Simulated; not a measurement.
# Run report: Si, single-point calculation

The run: single-point calculation of Si (P6₃/mmc, 8 atoms in the cell). Method and program: DFT, LDA, plane waves, PAW, no spin polarisation.

The structure was built on a prototype by a generator. The geometry comes from this level: r2SCAN.

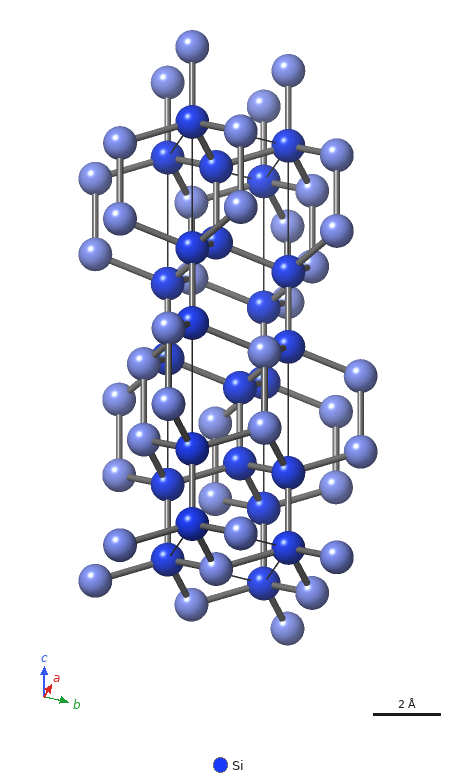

*The structure (ball-and-stick view of the cell of the calculation, seen at an oblique angle; neighbours outside the cell are drawn fainter).*

Results in brief

- outcome: converged
- space group (tolerance 0.01 Å): P6₃/mmc (194)
- electrons treated: 32
- free energy: −4869.1412 eV
- Fermi energy: 6.095 eV
- gap on the k-point mesh: 0.47 eV
- pressure: −2.19 GPa
- largest force (length of the vector): 0.006 eV/Å
- hardware: 4 threads of Intel Xeon (Granite Rapids), 192 GiB of memory available, shared host
- wall time: 1.6 s (CPU time 5.7 s)
- peak memory: 0.5 GiB

Input file
```yaml
crystal:
  lattice:
    - [3.8401748445, 0.0, 0.0]
    - [-1.9200874223, 3.3256889703, 0.0]
    - [0.0, 0.0, 12.6236709107]
  atoms:
    - { symbol: Si, position: [0.0, 0.0, 0.0005516775] }
    - { symbol: Si, position: [0.3333333333, 0.6666666667, 0.2496687365] }
    - { symbol: Si, position: [0.0, 0.0, 0.5005516775] }
    - { symbol: Si, position: [0.6666666667, 0.3333333333, 0.7496687365] }
    - { symbol: Si, position: [0.0, 0.0, 0.1869483225] }
    - { symbol: Si, position: [0.3333333333, 0.6666666667, 0.4378312635] }
    - { symbol: Si, position: [0.0, 0.0, 0.6869483225] }
    - { symbol: Si, position: [0.6666666667, 0.3333333333, 0.9378312635] }
kpoints:
  mp_grid: { grid: [12, 12, 2] }
  band_path:
    path:
      - [0.0, 0.0, 0.0]
      - [0.5, 0.0, 0.0]
      - [0.3333333333, 0.3333333333, 0.0]
      - [0.0, 0.0, 0.5]
      - [0.5, 0.0, 0.5]
      - [0.3333333333, 0.3333333333, 0.5]
      - [0.0, 0.455729, 0.0]
    npoints: 1
hamiltonian:
  xc: lda
scf:
  occupations: { method: fixed }
  n_extra_bands: 6
output:
  forces: true
  stress: true
  eigenvalues: true
  write_density: true
  write_potential: true
  elf: true
  volumetric_format: npy
```

Command:
```bash
dft run input.yaml --threads 4 --pin off --max-ram 7372MiB --backend cpu --events-out ev --progress --plain --runs-dir out
```

What the program printed
```
scf.n_extra_bands = 6 over 16 filled bands (N_el = 32.0): the run solves 22 bands
Engine: dft, x86_64-unknown-linux-gnu
Pseudopotentials: kind: paw
Pseudopotential: Si, paw, valence charge 4, recommended cutoff 420 eV (normal), Si.paw
Functional definition: SPW92
  exchange = slater_x
  correlation = pw_c
Crystal: 8 atoms, lattice volume = 161.220 Å³
Basis set: ecut = 420 eV, 3151 PW (Γ)
Bands: 22, of which v1, the nominal top of the filled ones, is band 16 counted from 1 (15 counted from 0)
Symmetry: 24 space group operations
Space group: P63/mmc (ITA 194), of the structure as read, at distance tolerance 5.4e-5 Å
k-points: 38 of 288
Non-local potential: Si, projectors of the file, l = 0: 2, l = 1: 2, l = 2: 2
PAW form: soft (Blöchl's): semilocal exchange-correlation on the pseudo side does not see the compensation charge
PAW frozen core: Si, regenerated for the run's functional, and the local potential with it (the file was generated under x = pbe(κ = 0.804, μ = 0.2195149727645171), c = pbe(β = 0.06672455060314922))
PAW one-centre angular grid: Si, 110 points (default); XC on 64 Gauss nodes
Initial density: superposition of atomic densities (neutral atoms: chi_scale 0, normalization atom), corrected by the library's trained network
Initial wavefunctions: pseudopotential atomic-orbital guess
Functional: x = slater, c = lda
SCF iter   1: F=—  HF=-4869.144306 eV  |F-HF|=—  |Δ(HF+E_count)|=         —  Δρ=4.17e-3  dr2=1.82e-2  ethr=1.77e-3  ⟨swp⟩=5.2  Hψ=4052  notcnv=0  defer=142
preconditioner: auto → Resta (q_TF=auto, 2.084 Å⁻¹)  ε∞=5.9  [insulator: Δε(μ)=0.483 eV  Ē_g=7.449 eV  n_scr=26 (ndim 8)  ℏωp=16.5 eV  f_vac=0.000  ε∞_Penn≈5.9]
SCF iter   2: F=—  HF=-4869.142232 eV  |F-HF|=—  |Δ(HF+E_count)|=   2.07e-3  Δρ=2.35e-3  dr2=5.79e-3  ethr=5.68e-5  ⟨swp⟩=1.7  Hψ=1342  notcnv=0  defer=148
SCF iter   3: F=—  HF=-4869.141214 eV  |F-HF|=—  |Δ(HF+E_count)|=   1.02e-3  Δρ=1.55e-4  dr2=5.02e-5  ethr=1.81e-5  ⟨swp⟩=3.0  Hψ=1325  notcnv=0  defer=151
SCF iter   4: F=—  HF=-4869.141216 eV  |F-HF|=—  |Δ(HF+E_count)|=   1.76e-6  Δρ=3.47e-5  dr2=1.86e-6  ethr=1.57e-7  ⟨swp⟩=2.4  Hψ=1388  notcnv=0  defer=132
SCF iter   5: F=—  HF=-4869.141217 eV  |F-HF|=—  |Δ(HF+E_count)|=   6.27e-7  Δρ=8.75e-6  dr2=1.32e-7  ethr=5.80e-9  ⟨swp⟩=2.0  Hψ=1337  notcnv=0  defer=132
SCF iter   6: F=-4869.141217 eV  HF=-4869.141217 eV  |F-HF|=6.80e-9  |Δ(HF+E_count)|=   4.85e-8  Δρ=1.38e-6  dr2=8.20e-9  ethr=3.13e-10  ⟨swp⟩=16.3  Hψ=6991  notcnv=0
SCF 1 converged in 6 iterations: F = -4869.141217 eV  dr2 = 8.20e-9
  greatest PAW one-centre occupation: 0.640 electrons in one spin orbital (limit 2), on the Si atom at site 7 (counted from 0), in its partial waves of l = 0
```

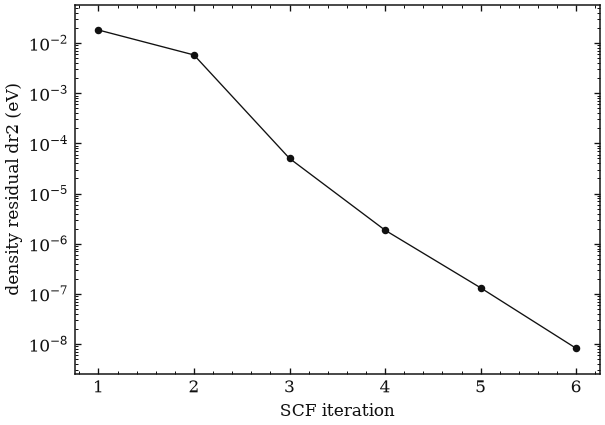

*Convergence of the self-consistent field: density residual dr2 against the SCF iteration.*

The residual falls at every step.

```
NSCF: frozen V_eff on 7 k-points
SCF converged after 6 iterations
Free energy (F): -4869.141217 eV
Harris-Foulkes:  -4869.141217 eV  (|F-HF|=6.80e-9)
Internal energy: -4869.141217 eV  (E = F + TS)
E sigma→0 (E₀):  -4869.141217 eV
Fermi energy:    6.095100 eV
--- Per-component energies (eV) ---
  E_band       = 29.584082
  E_kinetic    = 322.782135
  E_local      = -230.087106  (includes V_loc(G=0)·N_el)
  E_nonlocal   = 215.739706
  E_hartree    = 60.324274
  E_xc         = -438.021247
  E_vxc        = -376.517979  (∫ρ·V_xc dr)
  E_paw        = -3889.069926  (= ΣΔE_a)
  E_vpaw       = -22.981427  (= ΣTr[D̂ρ^β])
  E_aug_tail   = 0.000045  (compensation charges beyond the density's cutoff)
  E_ewald      = -911.483743
  E_core_change = 0.674646  (= ΣΔE_core)
  E_smearing   = -0.000000  (= −TS)
  E_closure    = 0.000000  (closes the sum)
  Σ components = -4869.141217   (vs F -4869.141217, Δ=0.00e0)
--- Forces (eV/Å), atoms counted from 1 ---
  atom   1  Si     0.00000000    -0.00000000    -0.00499847
  atom   2  Si    -0.00000000    -0.00000000    -0.00631229
  atom   3  Si    -0.00000000     0.00000000    -0.00499847
  atom   4  Si     0.00000000     0.00000000    -0.00631229
  atom   5  Si    -0.00000000     0.00000000     0.00499847
  atom   6  Si    -0.00000000    -0.00000000     0.00631229
  atom   7  Si     0.00000000    -0.00000000     0.00499847
  atom   8  Si     0.00000000     0.00000000     0.00631229
  max |Σ_I F_I| component: 7.40e-17 eV/Å
--- Stress (GPa, compression-positive) ---
       -2.170384      -0.000000       0.000000
        0.000000      -2.170384       0.000000
        0.000000       0.000000      -2.225839
  P = ⅓ Tr σ = -2.1889 GPa (-21.889 kbar)
--- Band table (eV; the first three rows and the last of 38) ---
  k-point 0: bands = ["-5.9473", "-5.1651", "-5.1485", "-3.6487", "-0.9884", "1.9956", "2.0298", "4.7530", "4.7530", "5.2034", "5.2034", "5.3414", "5.3414", "5.9299", "6.0951", "6.0951", "7.2548", "7.7304", "8.1088", "8.3630", "8.3630", "8.5307"]
  k-point 1: bands = ["-5.7455", "-5.7455", "-4.2750", "-4.2750", "0.0177", "0.0177", "4.3197", "4.3197", "4.8868", "4.8868", "4.8868", "4.8868", "5.7933", "5.7933", "5.7933", "5.7933", "7.4124", "7.4124", "8.5650", "8.5650", "8.6834", "8.6834"]
  k-point 2: bands = ["-5.8667", "-5.0852", "-5.0690", "-3.5673", "-0.9458", "2.0002", "2.0343", "4.0578", "4.5649", "4.5925", "4.7375", "5.0725", "5.1636", "5.4774", "5.8069", "5.9809", "7.7629", "8.0406", "8.5453", "8.5641", "8.6127", "8.6157"]
  k-point 37: bands = ["-2.7117", "-2.7117", "-2.6564", "-2.6564", "-0.8365", "-0.8365", "-0.7771", "-0.7771", "1.4526", "1.4526", "2.0307", "2.0307", "3.3855", "3.3855", "3.7302", "3.7302", "7.2779", "7.2779", "9.1467", "9.1467", "10.4965", "10.4965"]
```

File rho_z.tsv
```
# z_ang	rho[e/angstrom^3]
# format = dft-planar-average/11
# lattice	3.840174844	0.000000000	0.000000000
# lattice	-1.920087422	3.325688970	0.000000000
# lattice	0.000000000	0.000000000	12.623670911
# sites	8
# site	14	0.000000000	0.000000000	0.006964195
# site	14	-0.000000000	2.217125980	3.151735966
# site	14	0.000000000	0.000000000	6.318799651
# site	14	1.920087422	1.108562990	9.463571422
# site	14	0.000000000	0.000000000	2.359974101
# site	14	-0.000000000	2.217125980	5.527037785
# site	14	0.000000000	0.000000000	8.671809556
# site	14	1.920087422	1.108562990	11.838873240
0.000000	2.583002e-1
0.140263	2.271478e-1
0.280526	1.999145e-1
0.420789	1.790218e-1
0.561052	1.629749e-1
0.701315	1.491211e-1
0.841578	1.367521e-1
0.981841	1.273127e-1
1.122104	1.224068e-1
1.262367	1.227397e-1
1.402630	1.282696e-1
1.542893	1.381776e-1
1.683156	1.507842e-1
1.823419	1.648161e-1
1.963682	1.813113e-1
2.103945	2.029777e-1
2.244208	2.309263e-1
2.384471	2.621847e-1
2.524734	2.901809e-1
2.664997	3.077294e-1
2.805260	3.101567e-1
2.945523	2.968227e-1
3.085786	2.712653e-1
3.226049	2.401462e-1
3.366312	2.105319e-1
3.506575	1.866269e-1
3.646838	1.684164e-1
3.787101	1.533590e-1
3.927364	1.397526e-1
4.067627	1.283597e-1
4.207890	1.209494e-1
4.348153	1.186106e-1
4.488416	1.216112e-1
4.628679	1.295993e-1
4.768942	1.413674e-1
4.909205	1.551511e-1
5.049468	1.704626e-1
5.189731	1.892665e-1
5.329994	2.139667e-1
5.470257	2.440828e-1
5.610520	2.749189e-1
5.750783	2.992679e-1
5.891046	3.107436e-1
6.031309	3.063029e-1
6.171572	2.871194e-1
6.311835	2.583002e-1
6.452098	2.271478e-1
6.592361	1.999145e-1
6.732624	1.790218e-1
6.872887	1.629749e-1
7.013151	1.491211e-1
7.153414	1.367521e-1
7.293677	1.273127e-1
7.433940	1.224068e-1
7.574203	1.227397e-1
7.714466	1.282696e-1
7.854729	1.381776e-1
7.994992	1.507842e-1
8.135255	1.648161e-1
8.275518	1.813113e-1
8.415781	2.029777e-1
8.556044	2.309263e-1
8.696307	2.621847e-1
8.836570	2.901809e-1
8.976833	3.077294e-1
9.117096	3.101567e-1
9.257359	2.968227e-1
9.397622	2.712653e-1
9.537885	2.401462e-1
9.678148	2.105319e-1
9.818411	1.866269e-1
9.958674	1.684164e-1
10.098937	1.533590e-1
10.239200	1.397526e-1
10.379463	1.283597e-1
10.519726	1.209494e-1
10.659989	1.186106e-1
10.800252	1.216112e-1
10.940515	1.295993e-1
11.080778	1.413674e-1
11.221041	1.551511e-1
11.361304	1.704626e-1
11.501567	1.892665e-1
11.641830	2.139667e-1
11.782093	2.440828e-1
11.922356	2.749189e-1
12.062619	2.992679e-1
12.202882	3.107436e-1
12.343145	3.063029e-1
12.483408	2.871194e-1
```

File v_z.tsv
```
# z_ang	v_es[eV]	v_tot[eV]
# format = dft-planar-average/11
# xc	lda
# density_cutoff_ev	1680
# datasets	Si=:simpson_from_first_knot:soft:shift=-1875348
# lattice	3.840174844	0.000000000	0.000000000
# lattice	-1.920087422	3.325688970	0.000000000
# lattice	0.000000000	0.000000000	12.623670911
# sites	8
# site	14	0.000000000	0.000000000	0.006964195
# site	14	-0.000000000	2.217125980	3.151735966
# site	14	0.000000000	0.000000000	6.318799651
# site	14	1.920087422	1.108562990	9.463571422
# site	14	0.000000000	0.000000000	2.359974101
# site	14	-0.000000000	2.217125980	5.527037785
# site	14	0.000000000	0.000000000	8.671809556
# site	14	1.920087422	1.108562990	11.838873240
0.000000	-3.558656e0	-1.464050e1
0.140263	-2.319960e0	-1.295904e1
0.280526	-7.433454e-1	-1.081365e1
0.420789	1.212723e0	-8.226496e0
0.561052	3.357527e0	-5.495600e0
0.701315	5.376982e0	-3.015089e0
0.841578	6.864946e0	-1.189516e0
0.981841	7.722351e0	-9.998062e-2
1.122104	8.124111e0	4.191949e-1
1.262367	8.096386e0	3.835427e-1
1.402630	7.643116e0	-2.022876e-1
1.542893	6.716070e0	-1.374754e0
1.683156	5.146373e0	-3.295991e0
1.823419	3.088046e0	-5.832317e0
1.963682	9.530969e-1	-8.564929e0
2.103945	-9.635838e-1	-1.111022e1
2.244208	-2.488847e0	-1.319090e1
2.384471	-3.700898e0	-1.482803e1
2.524734	-4.746735e0	-1.615872e1
2.664997	-5.436124e0	-1.700349e1
2.805260	-5.533764e0	-1.712196e1
2.945523	-5.009390e0	-1.648152e1
3.085786	-4.043312e0	-1.526956e1
3.226049	-2.889222e0	-1.373163e1
3.366312	-1.485299e0	-1.180440e1
3.506575	3.204263e-1	-9.377140e0
3.646838	2.410277e0	-6.659876e0
3.787101	4.531029e0	-4.009214e0
3.927364	6.285249e0	-1.854410e0
4.067627	7.401336e0	-4.461044e-1
4.207890	7.998100e0	3.334470e-1
4.348153	8.186403e0	5.792916e-1
4.488416	7.945752e0	2.648255e-1
4.628679	7.294811e0	-5.834935e-1
4.768942	6.099477e0	-2.083950e0
4.909205	4.276782e0	-4.322388e0
5.049468	2.141019e0	-7.003936e0
5.189731	7.488332e-2	-9.703020e0
5.329994	-1.682210e0	-1.207345e1
5.470257	-3.042397e0	-1.394070e1
5.610520	-4.177677e0	-1.544191e1
5.750783	-5.104999e0	-1.659878e1
5.891046	-5.556788e0	-1.715002e1
6.031309	-5.379479e0	-1.693454e1
6.171572	-4.628998e0	-1.601259e1
6.311835	-3.558656e0	-1.464050e1
6.452098	-2.319960e0	-1.295904e1
6.592361	-7.433454e-1	-1.081365e1
6.732624	1.212723e0	-8.226496e0
6.872887	3.357527e0	-5.495600e0
7.013151	5.376982e0	-3.015089e0
7.153414	6.864946e0	-1.189516e0
7.293677	7.722351e0	-9.998062e-2
7.433940	8.124111e0	4.191949e-1
7.574203	8.096386e0	3.835427e-1
7.714466	7.643116e0	-2.022876e-1
7.854729	6.716070e0	-1.374754e0
7.994992	5.146373e0	-3.295991e0
8.135255	3.088046e0	-5.832317e0
8.275518	9.530969e-1	-8.564929e0
8.415781	-9.635838e-1	-1.111022e1
8.556044	-2.488847e0	-1.319090e1
8.696307	-3.700898e0	-1.482803e1
8.836570	-4.746735e0	-1.615872e1
8.976833	-5.436124e0	-1.700349e1
9.117096	-5.533764e0	-1.712196e1
9.257359	-5.009390e0	-1.648152e1
9.397622	-4.043312e0	-1.526956e1
9.537885	-2.889222e0	-1.373163e1
9.678148	-1.485299e0	-1.180440e1
9.818411	3.204263e-1	-9.377140e0
9.958674	2.410277e0	-6.659876e0
10.098937	4.531029e0	-4.009214e0
10.239200	6.285249e0	-1.854410e0
10.379463	7.401336e0	-4.461044e-1
10.519726	7.998100e0	3.334470e-1
10.659989	8.186403e0	5.792916e-1
10.800252	7.945752e0	2.648255e-1
10.940515	7.294811e0	-5.834935e-1
11.080778	6.099477e0	-2.083950e0
11.221041	4.276782e0	-4.322388e0
11.361304	2.141019e0	-7.003936e0
11.501567	7.488332e-2	-9.703020e0
11.641830	-1.682210e0	-1.207345e1
11.782093	-3.042397e0	-1.394070e1
11.922356	-4.177677e0	-1.544191e1
12.062619	-5.104999e0	-1.659878e1
12.202882	-5.556788e0	-1.715002e1
12.343145	-5.379479e0	-1.693454e1
12.483408	-4.628998e0	-1.601259e1
```

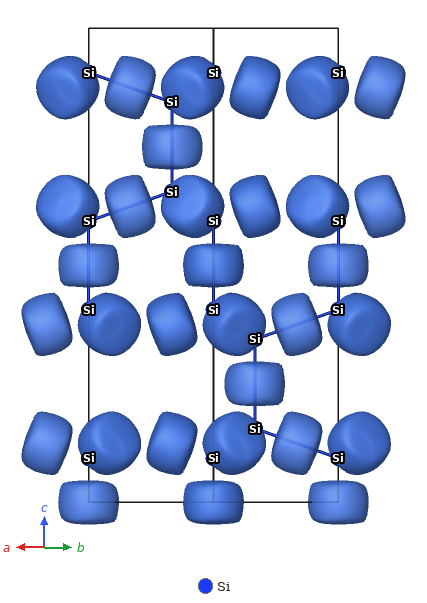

*Isosurface of the ELF at 0.7 (blue), seen along [110]. Core shells and regions of very low density are left out. Sticks mark near contacts. The outline is the cell set on symmetry axes.*

Along the contacts the grid gives the following. The plotted fields are those of the smooth pseudo-waves, so they aren't physical inside the PAW spheres.

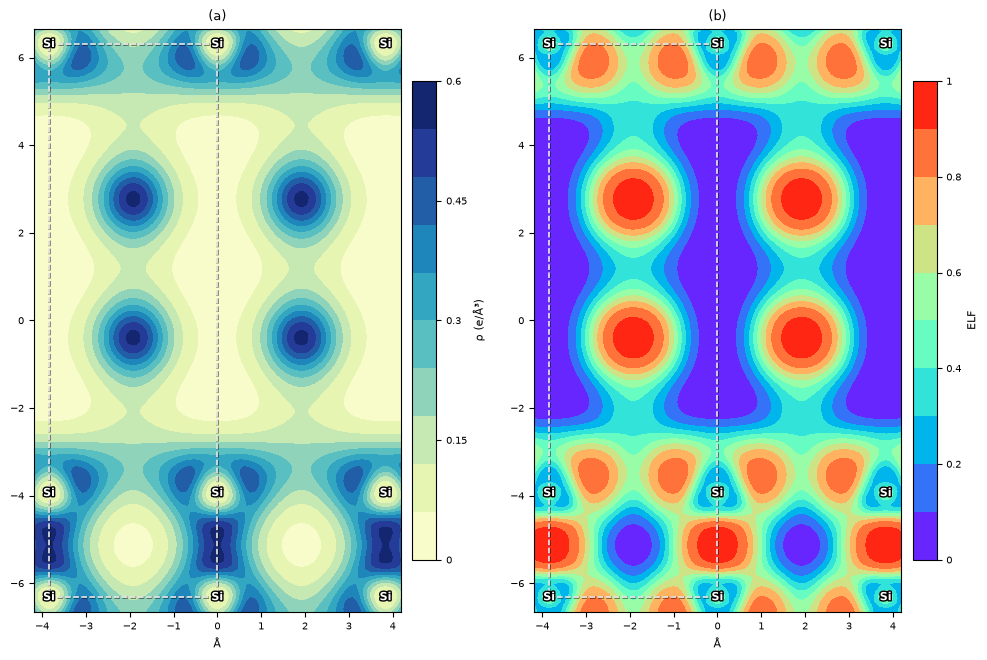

*(a) valence electron density; (b) electron localisation function on the (100) plane of the conventional cell.*

The plane passes through Si nuclei. Si–Si (2.38 Å): ρ is about 0.54 e/Å³ halfway, a local maximum along the line; the ELF peaks at about 0.95 between the atoms (localised, shared-pair bonding). Away from the nuclei the density in this plane falls to 0.02 e/Å³ at its lowest.
